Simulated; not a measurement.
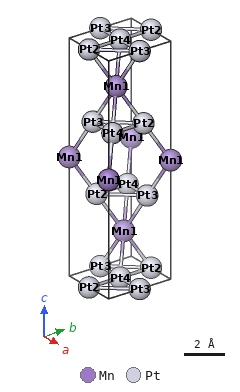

Crystalline MnPt$_{3}$ (a generated structure, set up in R-3m), before the relaxation. Style: ball-and-stick. Shown: the conventional cell (3 times the calculation's cell), slightly off an axis. Lengths and directions refer to the drawn axes.

The calculation used DFT PBE, scalar-relativistic, plane waves, PAW.

Input
```yaml
crystal:
  lattice:
    - [2.6134606402, 1.5088822042, 4.1817961015]
    - [-2.6134606402, 1.5088822042, 4.1817961015]
    - [0.0, -3.0177644083, 4.1817961015]
  atoms:
    - { symbol: Mn, position: [0.5, 0.5, 0.5], spin: 4.2 }
    - { symbol: Pt, position: [0.5, 0.5, 0.0] }
    - { symbol: Pt, position: [0.0, 0.5, 0.5] }
    - { symbol: Pt, position: [0.5, 0.0, 0.5] }
basis:
  ecutwfc: 420
kpoints:
  mp_grid: { grid: [12, 12, 12] }
hamiltonian:
  xc: pbe
scf:
  occupations: { method: gaussian, width: 0.1 }
output:
  forces: true
  stress: true
  eigenvalues: true
  populations: true
magnetization:
  spin_polarized: true
relax:
  adjacent_minimum: "off"
  f_tol: 0.01
  max_steps: 80
  cell: { stress_tol: 0.05 }
```

Command:
```bash
dft run input.yaml --threads 4 --pin off --max-ram 8192MiB --backend cpu --events-out ev --progress --plain --runs-dir out
```

### Where does the relaxation end?

No atom moves by more than 0.005 Å relative to the cell. The volume changes by +0.3 %, with a = b 5.227 → 5.222 Å (−0.1 %), c 12.545 → 12.612 Å (+0.5 %). Near-neighbour distances that change, for instance: Mn1–Pt2 2.578 → 2.587 Å. The space group stays R-3m (No. 166). The energy falls by 0.2 meV per atom in 3 accepted moves (4 points after the start). All forces vanish by symmetry, so only the cell relaxes. Pressure: 0.12 GPa at the start and 0.01 GPa at the end. The SCF was repeated once at an unchanged geometry on a basis and grid sized afresh for the cell, which shifted the energy by less than 0.05 meV per atom at most. The run took 2.5 min on 4 threads of Arm Neoverse V1 (shared host), peak memory 1.3 GiB.

History of the run:

| step | E − E(0), meV/atom | pressure, GPa | volume, Å³/atom | note |
| --- | --- | --- | --- | --- |
| 0 | 0.00 | 0.12 | 24.736 |  |
| 1 | -0.16 | 0.10 | 24.776 |  |
| 2 | -0.17 | -0.08 | 24.837 |  |
| 3 | -0.18 | 0.01 | 24.816 |  |
| 4 | -0.20 | 0.01 | 24.816 | same geometry, new basis |

The structure at the end:

```
Mn Pt
1.0
     2.61083    1.50736    4.20386
    -2.61083    1.50736    4.20386
     0.00000   -3.01472    4.20386
Mn Pt
1 3
Direct
  0.50000 0.50000 0.50000
  0.50000 0.50000 0.00000
  0.00000 0.50000 0.50000
  0.50000 0.00000 0.50000
```
